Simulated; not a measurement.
# Run report: P, phonon calculation (part 2 of 2)

P (I-42d, 8 atoms in the cell); DFT PBE, scalar-relativistic, plane waves, PAW, no spin polarisation; cutoff 420 eV, 6×6×6 k-mesh, fixed occupations. The structure was made by a generator, so it may or may not be a known phase.

Geometry of the input (Å; fractional positions):
```
-3.9418  3.9418  3.2132
3.9418  -3.9418  3.2132
3.9418  3.9418  -3.2132
P  0.7767  0.0259  0.8695
P  0.1563  0.9071  0.1305
P  0.6571  0.4063  0.6305
P  0.7759  0.0267  0.3695
P  0.5937  0.2241  0.2508
P  0.9733  0.3429  0.7492
P  0.9741  0.8437  0.7508
P  0.0929  0.2233  0.2492
```

The program's output, continued
```
--- Phonons (Γ-DFPT): 3 representative perturbations + reference, on 112 of 216 k-points (Σ response iterations 9) ---
  k mesh reduced under 1 symmetry operation, with k and −k counted as one. Each operation leaves every solved perturbation unchanged. A smaller set is not considered because the run solves the response to a homogeneous field
  ASR residual: 2.316e-5 → 0.000e0 eV/Å²; symmetrization residual: 9.328e-7 eV/Å²
  ASR residual per site (eV/Å²): 2.32e-5 2.32e-5 2.32e-5 2.32e-5 2.32e-5 2.32e-5 2.32e-5 2.32e-5
  Γ frequencies (cm⁻¹): 0.00 0.00 0.00 94.45 115.22 115.22 159.14 160.72 160.72 190.51 200.04 211.09 370.96 389.20 389.20 401.18 406.47 406.47 412.30 415.78 425.62 448.92 448.92 475.65
  ε∞ (high-frequency dielectric tensor):
        9.689745     0.000000     0.000000
        0.000000     9.689745     0.000000
        0.000000     0.000000     6.249633
  ε⁰ (static dielectric tensor: ions relaxed, cell fixed):
       10.247067     0.000000    -0.000000
        0.000000    10.247067     0.000000
       -0.000000     0.000000     6.351005
  ε⁰ − ε∞ (ionic part):
        0.557322     0.000000    -0.000000
        0.000000     0.557322     0.000000
       -0.000000     0.000000     0.101371
  softest optical mode at Γ: 94.45 cm⁻¹; the repairs (sum rule, projections) moved no ω² at Γ by more than (0.68 cm⁻¹)²
  Born effective charges Z* (e; rows j = field, columns β = displacement):
    site 0:
        -0.23588    0.00343   -0.40937
        -0.13253    0.23588   -0.41332
        -0.47846   -0.18281    0.00000
    site 1:
        -0.23588    0.00343    0.40937
        -0.13253    0.23588    0.41332
         0.47846    0.18281    0.00000
    site 2:
         0.23588   -0.13253    0.41332
         0.00343   -0.23588    0.40937
         0.18281    0.47846    0.00000
    site 3:
         0.23588   -0.13253   -0.41332
         0.00343   -0.23588   -0.40937
        -0.18281   -0.47846    0.00000
    site 4:
        -0.23588   -0.00343   -0.40937
         0.13253    0.23588    0.41332
        -0.47846    0.18281    0.00000
    site 5:
        -0.23588   -0.00343    0.40937
         0.13253    0.23588   -0.41332
         0.47846   -0.18281    0.00000
    site 6:
         0.23588    0.13253    0.41332
        -0.00343   -0.23588   -0.40937
         0.18281   -0.47846    0.00000
    site 7:
         0.23588    0.13253   -0.41332
        -0.00343   -0.23588    0.40937
        -0.18281    0.47846    0.00000
  Z* charge neutrality: 2.134e-2 e pre-enforcement
  solved inside a basis spanned on kpoints, on 6×6×6 k-points, its susceptibility summed on 10×10×8: ε∞ is read to err by 4.8e-2, Z* by 1.0e-2 e (field_mesh: kpoints solves on kpoints); Z* is corrected for what the basis lacks
  optical modes at Γ without the LO–TO term, one row a degenerate level:
      ω (cm⁻¹)  modes    IR ((D/Å)²/amu)
         94.45      1             0.0000
        115.22      2             1.1355
        159.14      1             0.0000
        160.72      2             0.2811
        190.51      1             0.0000
        200.04      1             0.0234
        211.09      1             0.0000
        370.96      1             0.0000
        389.20      2             0.5831
        401.18      1             0.0000
        406.47      2             0.1840
        412.30      1             0.0000
        415.78      1             1.5399
        425.62      1             0.0000
        448.92      2             0.6006
        475.65      1             0.0000
  optical modes at Γ + LO–TO along q̂ = [1.0000, 0.0000, 0.0000]:
      ω (cm⁻¹)  modes    IR ((D/Å)²/amu)
         94.45      1             0.0000
        115.22      1             0.5678
        117.86      1             0.5478
        159.14      1             0.0000
        160.72      1             0.1406
        161.22      1             0.1537
        190.51      1             0.0000
        200.04      1             0.0234
        211.09      1             0.0000
        370.96      1             0.0000
        389.20      1             0.2915
        389.61      1             0.2866
        401.18      1             0.0000
        406.47      1             0.0920
        406.60      1             0.0956
        412.30      1             0.0000
        415.78      1             1.5399
        425.62      1             0.0000
        448.92      1             0.3003
        449.30      1             0.3085
        475.65      1             0.0000
  optical modes at Γ + LO–TO along q̂ = [0.0000, 1.0000, 0.0000]:
      ω (cm⁻¹)  modes    IR ((D/Å)²/amu)
         94.45      1             0.0000
        115.22      1             0.5678
        117.86      1             0.5478
        159.14      1             0.0000
        160.72      1             0.1406
        161.22      1             0.1537
        190.51      1             0.0000
        200.04      1             0.0234
        211.09      1             0.0000
        370.96      1             0.0000
        389.20      1             0.2915
        389.61      1             0.2866
        401.18      1             0.0000
        406.47      1             0.0920
        406.60      1             0.0956
        412.30      1             0.0000
        415.78      1             1.5399
        425.62      1             0.0000
        448.92      1             0.3003
        449.30      1             0.3085
        475.65      1             0.0000
  optical modes at Γ + LO–TO along q̂ = [0.0000, 0.0000, 1.0000]:
      ω (cm⁻¹)  modes    IR ((D/Å)²/amu)
         94.45      1             0.0000
        115.22      2             1.1355
        159.14      1             0.0000
        160.72      2             0.2811
        190.51      1             0.0000
        200.14      1             0.0225
        211.09      1             0.0000
        370.96      1             0.0000
        389.20      2             0.5831
        401.18      1             0.0000
        406.47      2             0.1840
        412.30      1             0.0000
        418.93      1             1.5408
        425.62      1             0.0000
        448.92      2             0.6006
        475.65      1             0.0000
--- Phonons (arbitrary-q DFPT): 4 irreducible q on the 2×2×2 mesh ---
  q = [0.0000, 0.0000, 0.0000] (star 1, of the zone-centre solve; hermiticity 1.63e-7, symmetrization 6.37e-15): -0.00 -0.00 -0.00 94.45 115.22 115.22 159.14 160.72 160.72 190.51 200.04 211.09 370.96 389.20 389.20 401.18 406.47 406.47 412.30 415.78 425.62 448.92 448.92 475.65
  q = [0.0000, 0.0000, -0.5000] (star 2, 6 solved perturbations on 112 of 216 k-point pairs; hermiticity 2.27e-7, symmetrization 5.34e-15): 47.69 47.69 98.41 98.41 116.45 116.45 161.91 161.91 185.90 185.90 209.96 209.96 384.09 384.09 395.88 395.88 405.30 405.30 410.81 410.81 424.36 424.36 447.91 447.91
  q = [0.0000, -0.5000, 0.0000] (star 4, 12 solved perturbations on 112 of 216 k-point pairs; hermiticity 2.23e-7, symmetrization 1.95e-14): 39.01 39.54 98.59 105.81 109.50 143.79 148.15 164.81 166.42 182.47 217.87 219.88 382.06 382.92 389.61 400.95 408.41 409.03 409.54 410.06 421.57 426.93 435.36 460.51
  q = [-0.5000, -0.5000, -0.5000] (star 1, 3 solved perturbations on 112 of 216 k-point pairs; hermiticity 2.09e-7, symmetrization 6.22e-15): 53.31 53.31 109.00 109.00 149.45 149.45 155.35 155.35 163.45 163.45 235.08 235.08 378.02 378.02 401.42 401.42 407.65 407.65 414.54 414.54 421.31 421.31 425.07 425.07
  sum rule: each row above includes the acoustic sum rule's correction from the zone centre's row sums; it moved no ω² by more than (0.51 cm⁻¹)²
  mesh force constants: q→R imaginary residual 3.43e-17; ASR residual 2.316e-5 → 0.000e0 eV/Å²; symmetrization residual 5.454e-15 eV/Å²
  interpolated dispersion: 68 rows × 24 modes
  density of states and harmonic sums: on the 14×14×12 q-mesh, interpolated from the force constants of a 2×2×2 supercell (with the dipole–dipole term)
  largest difference from the sums on the solved wave vectors: F 7.26e-2 eV, S 1.05e-4 and C_V 3.22e-5 eV/K
  zero-point energy: 0.407938 eV/cell   skipped modes (ω ≤ 0): 3   left out of the sums: 5.31e-5 of the cell's modes: C_V's classical limit lies that fraction below 3 k_B per atom; for a crystal, a wire or a layer, F and S can be off by more, and a phonons.interpolated_qmesh denser along its periods is the remedy for the sampling
```

File phthermo.tsv
```
# format = dft-phthermo/1
# interpolated_qmesh = 14 14 12
# force_constants_supercell = 2 2 2
# non_analytic_term = included (the dipole-dipole term of the run's Born effective charges and high-frequency dielectric tensor (where they are solved with the displacements' responses and are means over more operations than the force constants, of those that the k mesh gives, averaged as the force constants are; where they are of points inside a basis, what they differ from the k mesh's own by stays in what lies between the sampled wave vectors) is in the interpolated dynamical matrix, and no dipole-quadrupole or higher term is, so what lies between sampled wave vectors stays as converged as the mesh, the term itself as its tensors are in theirs, and near GAMMA the transverse optical and acoustic branches of a crystal with a site that is no centre of inversion can stay off; a row of a path at GAMMA holds the limit along its piece of the path (the whole path, where it does not jump; a piece that never leaves GAMMA stands at zero macroscopic field), a row of a mesh at GAMMA stands at zero macroscopic field with that point's weight, and on a cell with vacuum the term is the periodic stack's, or with phonons.isolated the sheet's or wire's own, and can move a branch further from a solve)
# zero_point_energy_ev = 4.0793814363e-1
# n_skipped_modes = 3
# share_of_modes_left_out = 5.3146258503e-5
# rigid_motions_known_by = declared
# t_k	f_vib_ev	s_ev_per_k	c_v_ev_per_k
0.0000	4.0793814363e-1	0.0000000000e0	0.0000000000e0
100.0000	3.8330181243e-1	6.3164646228e-4	8.4356029497e-4
200.0000	2.7919375657e-1	1.4315193811e-3	1.4668698785e-3
300.0000	1.0199355707e-1	2.0871475492e-3	1.7470291230e-3
400.0000	-1.3377747879e-1	2.6093351868e-3	1.8741870959e-3
500.0000	-4.1667998335e-1	3.0353107424e-3	1.9396597910e-3
600.0000	-7.3855911796e-1	3.3925589977e-3	1.9771837177e-3
700.0000	-1.0935122924e0	3.6992267699e-3	2.0005147605e-3
800.0000	-1.4771264520e0	3.9674321269e-3	2.0159510778e-3
900.0000	-1.8859977952e0	4.2055319166e-3	2.0266705633e-3
1000.0000	-2.3174296396e0	4.4194843356e-3	2.0344072031e-3
```

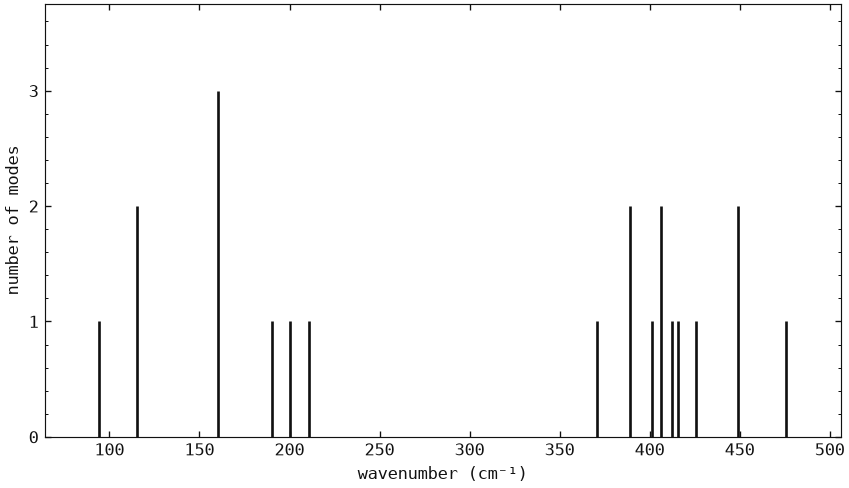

Figure 1. Optical phonons at the zone centre (no LO–TO term); neighbouring modes closer than 3 cm⁻¹ are counted in one stick. 21 modes from 94 to 476 cm⁻¹, none imaginary.

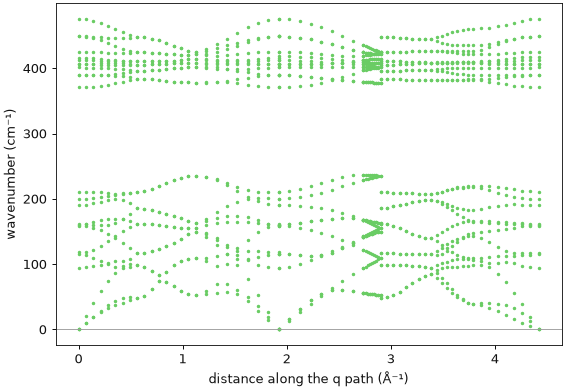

Figure 2. Phonon frequencies along the path of the input (imaginary ones negative). The highest is 476 cm⁻¹; no branch is clearly imaginary on this path.

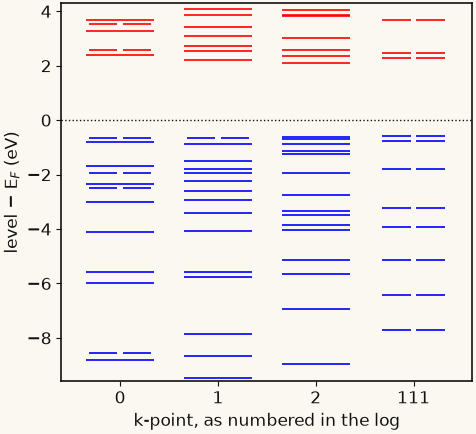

Figure 3. Kohn–Sham levels near the Fermi level (dotted) at the few k-points that the log prints; levels within 0.02 eV of each other stand side by side. Among these points the highest filled and lowest empty levels are 2.67 eV apart; the gap on the full mesh, 1.60 eV, has an edge at a point that isn't printed.

The PBE phonon run behind this took 4.5 min (wall time) on 4 threads of Intel Xeon 6975P-C (Granite Rapids), with a peak memory of 2.9 GiB. Launch command: `dft run input.yaml --threads 4 --pin off --max-ram 8192MiB --backend cpu --events-out ev --progress --plain --runs-dir out`. The host was shared, and the program was a development build.
